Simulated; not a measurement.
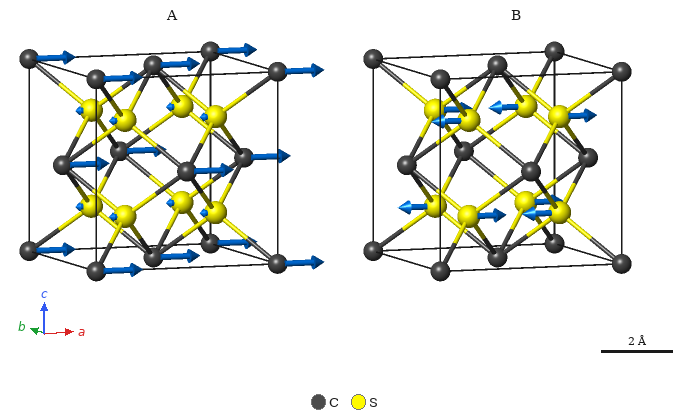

Modes of crystalline CS$_{2}$ (a generated structure) at a fixed volume, space group Fm-3m (No. 225), at the zone centre (one member of each degenerate set). Displacements are drawn as blue arrows; their common scale and sign are arbitrary. Style: ball-and-stick. Shown: the conventional cell (4 times the calculation's cell), slightly off an axis. Lengths and directions refer to the drawn axes.

Method: DFT PBEsol, scalar-relativistic, plane waves, PAW.

The frequencies depend somewhat on the k-mesh and the smearing.

### Give the symmetry species and the selection rules of each.

A is T₁u, infrared-active by symmetry (405i cm⁻¹). B is T₂g, Raman-active by symmetry (108 cm⁻¹). The crystal has a centre of inversion, so no mode is both. In a metal the free carriers screen the infrared response.

Run time: the PBEsol phonon run behind this took 60 s of wall time on one thread (processor not recorded). The command was `dft run input.yaml --threads 1 --pin off --max-ram 1228MiB --backend cpu --events-out ev --progress --plain --runs-dir out`. The program was a development build.
